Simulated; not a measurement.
**Hg2TeSe: density, localisation and related maps**

```cif
data_structure
_symmetry_space_group_name_H-M 'P 1'
_symmetry_Int_Tables_number 1
_cell_length_a 4.5167
_cell_length_b 4.5167
_cell_length_c 22.0870
_cell_angle_alpha 90.000
_cell_angle_beta 90.000
_cell_angle_gamma 120.000
_cell_volume 390.23
loop_
_atom_site_label
_atom_site_type_symbol
_atom_site_fract_x
_atom_site_fract_y
_atom_site_fract_z
_atom_site_occupancy
Se1 Se 0.66667 0.33333 0.33285 1
Se2 Se 0.33333 0.66667 0.66619 1
Se3 Se 0.00000 0.00000 0.99952 1
Te1 Te 0.33333 0.66667 0.16748 1
Te2 Te 0.00000 0.00000 0.50081 1
Te3 Te 0.66667 0.33333 0.83415 1
Hg1 Hg 0.33333 0.66667 0.29605 1
Hg2 Hg 0.00000 0.00000 0.62938 1
Hg3 Hg 0.66667 0.33333 0.96271 1
Hg4 Hg 0.00000 0.00000 0.12029 1
Hg5 Hg 0.66667 0.33333 0.45362 1
Hg6 Hg 0.33333 0.66667 0.78695 1
```

Space group R3m; started from the ordered alloy on zincblende lattice prototype, which need not be the ambient phase.

All numbers below come from an electronic-structure code, DFT, HSE06, plane waves, PAW.

Core electrons are frozen (PAW), and the valence fields are smoothed inside the atomic spheres.

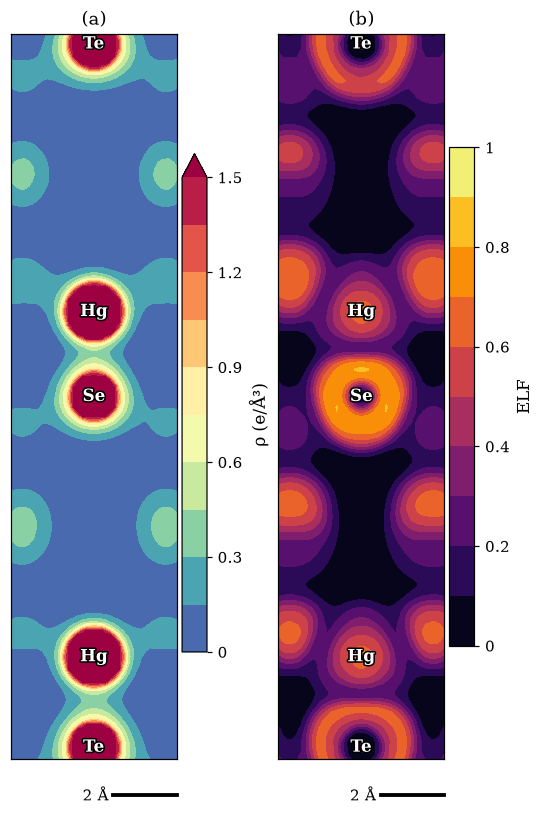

Figure 1. (a) valence pseudo-density; (b) ELF on the (100) plane of the conventional cell.

**Read the bonding off the picture.**

The section cuts through Se, Te and Hg sites. Hg–Se (2.67 Å): ρ at the midpoint is about 0.41 e/Å³; the ELF is about 0.35 at the midpoint and 0.20 at its lowest between the atoms. Between the atoms the lowest density in this plane is 0.006 e/Å³. The features right at Hg lie inside the PAW spheres, where the map follows smoothed inner orbitals and isn't to be read closely.

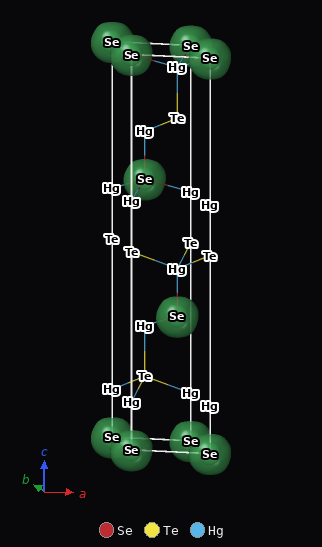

Figure 2. Isosurface of the electron localisation function at 0.7 (green), seen slightly off an axis. Only the valence region is drawn (cores and ρ < 0.01 e/Å³ removed). Sticks mark near contacts.

**Describe the localisation domains.**

At this value the surface marks out three regions wrapped around Se (the valence shell of each), counted in one cell of 12 atoms. Regions shared between cells count once. Along the contacts the grid gives the following. Hg–Te (2.81 Å): the ELF is about 0.45 at the midpoint and 0.20 at its lowest between the atoms.

The HSE06 single point behind this (4 atoms in its input) took 88 s on 4 threads of Arm Neoverse N1. Launch command: `dft run input.yaml --threads 4 --pin off --max-ram 3686MiB --backend cpu --events-out ev --progress --plain --runs-dir out`. The host was shared, and the program was a development build.
